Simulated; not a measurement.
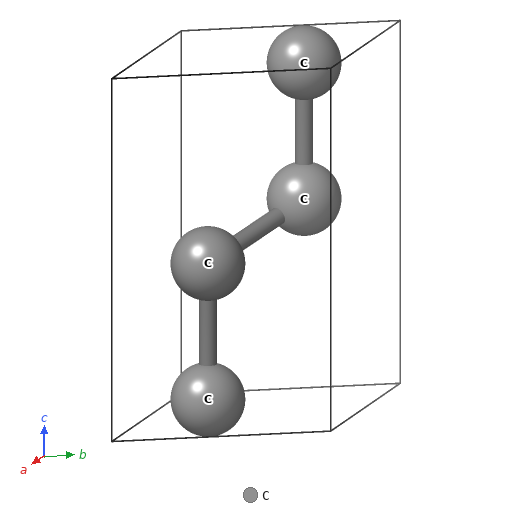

System: C, space group P6_3/mmc (No. 194). The picture shows the conventional cell.

The given structure:
```
CELL_PARAMETERS angstrom
2.49882 0.00000 0.00000
-1.24941 2.16404 0.00000
0.00000 0.00000 4.16087
ATOMIC_POSITIONS crystal
C 0.33333 0.66667 0.00030
C 0.66667 0.33333 0.50030
C 0.33333 0.66667 0.37470
C 0.66667 0.33333 0.87470
```

Computed with an electronic-structure code: perturbation theory at the zone centre of a relaxed insulator, optical modes (intensities summed over a level), dielectric tensors and Born charges, a negative frequency is imaginary, spin-unpolarised plane waves. Level: PBEsol.

periodic directions 3; potentials PAW; wave cutoff 420 eV; k mesh 9×9×6.

Describe the result: the zone-centre optical phonon frequencies (the three acoustic modes are left out).

No frequency is imaginary, so the structure is stable to these displacements (zone-boundary modes weren't tested here). The highest mode lies at 1310.5 cm⁻¹. The optical modes lie at 523.0 (×2), 1061.3, 1200.1 (×2), 1242.2, 1280.7, 1310.5 (×2) cm⁻¹.

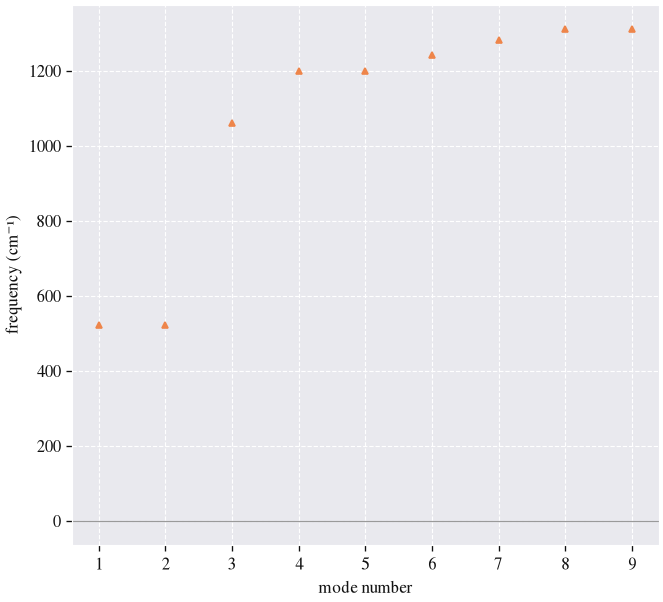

Keep in mind: response not fully shown to be converged on the k mesh.

Timing: the PBEsol phonon run behind this took 43 s on 2 threads (processor not recorded). Command: `dft run input.yaml --threads 2 --pin off --max-ram 2211MiB --backend cpu --events-out ev --progress --plain --runs-dir out`. The program was a development build.
